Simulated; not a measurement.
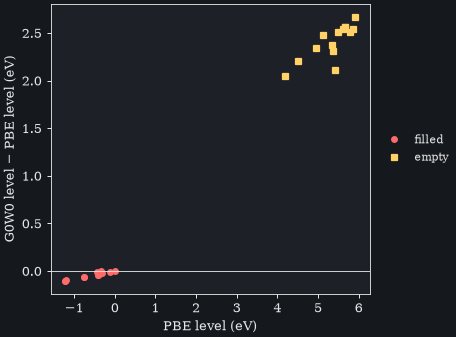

Change of each level from PBE to G0W0 against its PBE energy, both sets counted from their own valence top.

System: fluorite-type SrBr₂, space group Fm-3m, 3 atoms in the primitive cell, relaxed with r2SCAN; cubic a = 7.405 Å. Starting point: PBE, built-in PAW set, no spin polarisation, no spin-orbit coupling, 4×4×4 k mesh, 420 eV cutoff, fixed occupations. Many-body step: G0W0 with empty bands 701, screening cutoff 210 eV and frequency treatment contour deformation.

> By how much does the gap open?

Over the k points that were corrected, the smallest gap goes from 4.19 eV in PBE (X to Γ) to 6.24 eV in G0W0 (X to Γ), a change of +2.05 eV (+49 %).

> Is the correction a rigid shift of the empty levels?

Counted from the valence top, the lowest empty level moves by +2.21 eV at X, +2.05 eV at Γ and +2.31 eV at W; over the 7 points that were corrected the shifts run from +2.05 to +2.57 eV: a spread of 0.52 eV on a mean of 2.28 eV, so one scissor shift doesn't describe this level. The top filled level also moves against the valence top, by −0.10 eV at L.

> What are the quasiparticle weights at the band edges?

The quasiparticle weight (renormalisation factor) lies between 0.79 and 0.84 for the top filled and first empty levels.

```csv
k point,PBE direct gap (eV),G0W0 direct gap (eV)
X,4.51,6.72
Γ,4.61,6.70
W,5.49,7.81
```

Spin-orbit coupling is left out, which matters for Br. The cell was built by a generator and needn't be a form met in nature. Bands, cutoffs and mesh are finite, so these values aren't at the basis limit.

Cost: the run behind this (3 atoms in its input) took 4.2 min on 2 threads of Intel Xeon 6975P-C (Granite Rapids), with a peak memory of 1.4 GiB. The command was `dft run input.yaml --threads 2 --pin off --max-ram 3686MiB --backend cpu --events-out ev --progress --plain --runs-dir out`. The host was shared, and the program was a development build.
